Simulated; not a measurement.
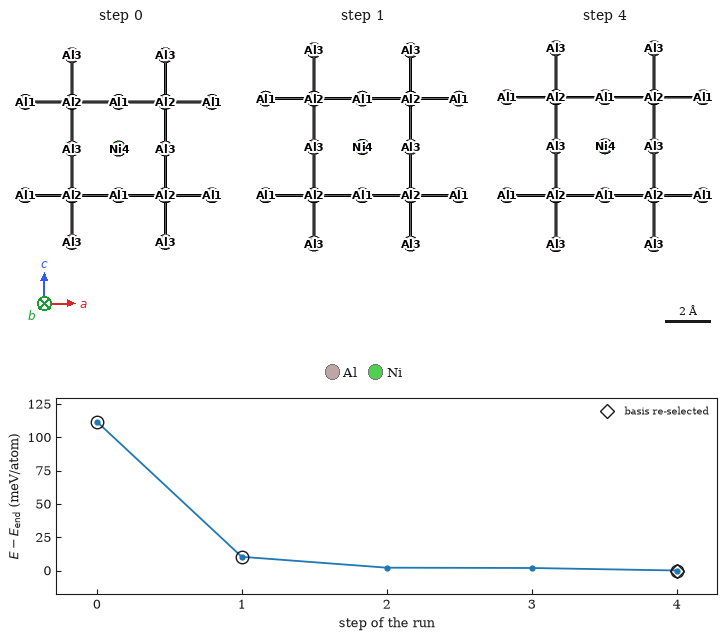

Frames of a relaxation of a crystal of Al3Ni2 (a generated structure, set up in Pm-3m) (coarse preliminary run), marked on the history of the run. The picture is a ball-and-stick view of the cell of the calculation, seen along the b axis.

Level of theory: DFT PBE, scalar-relativistic, plane waves, PAW.

Input
```yaml
crystal:
  lattice:
    - [4.16977191, 0.0, 0.0]
    - [0.0, 4.16977191, 0.0]
    - [0.0, 0.0, 4.16977191]
  atoms:
    - { symbol: Al, position: [0.5, 0.0, 0.0] }
    - { symbol: Al, position: [0.0, 0.5, 0.0] }
    - { symbol: Al, position: [0.0, 0.0, 0.5] }
    - { symbol: Ni, position: [0.5, 0.5, 0.5], spin: 2.0 }
    - { symbol: Ni, position: [0.0, 0.0, 0.0], spin: 2.0 }
basis:
  ecutwfc: 420
kpoints:
  mp_grid: { grid: [4, 4, 4] }
hamiltonian:
  xc: pbe
scf:
  occupations: { method: gaussian, width: 0.1 }
  lower_state_search: "off"
output:
  forces: true
  stress: true
  eigenvalues: true
  populations: true
magnetization:
  spin_polarized: true
relax:
  adjacent_minimum: "off"
  f_tol: 0.04
  max_steps: 70
  cell: { stress_tol: 0.4 }
```

Run as
```bash
dft run input.yaml --threads 1 --pin off --max-ram 2560MiB --backend cpu --events-out ev --progress --plain --runs-dir out
```

Question: Describe the path.

Answer: The atoms keep their places relative to the cell (all moves are under 0.005 Å). The drawn cell changes as follows: a = b = c 4.170 → 4.377 Å (+5.0 %); the volume changes by +15.7 %. Some distances before and after: Al1–Ni5 2.085 → 2.188 Å. The space group stays Pm-3m (No. 221). The energy falls by 112 meV per atom in 3 accepted moves (4 points after the start). All forces vanish by symmetry, so only the cell relaxes. Pressure: 17.60 GPa at the start and 0.20 GPa at the end. At 1 point the geometry stayed and the basis and grid were re-selected for the new cell (energy shift of 1.9 meV per atom at most each time). The program noted that the starting moments weren't kept. The run took 25 s on 1 thread of Arm Neoverse V1, with other jobs on the host, peak memory 0.34 GiB. From step 0 to 1: volume +10.9 %, energy −101 meV per atom. From step 1 to 4: volume +4.3 %, energy −10.3 meV per atom.

| step | E − E(0), meV/atom | pressure, GPa | volume, Å³/atom | note |
| --- | --- | --- | --- | --- |
| 0 | 0.00 | 17.60 | 14.500 |  |
| 1 | -101.45 | 4.16 | 16.080 |  |
| 2 | -109.62 | 0.71 | 16.641 |  |
| 3 | -109.86 | -0.01 | 16.770 |  |
| 4 | -111.74 | 0.20 | 16.770 | same geometry, new basis |

Limits of the set-up: the k-point mesh is coarse for a cell with partly filled bands.
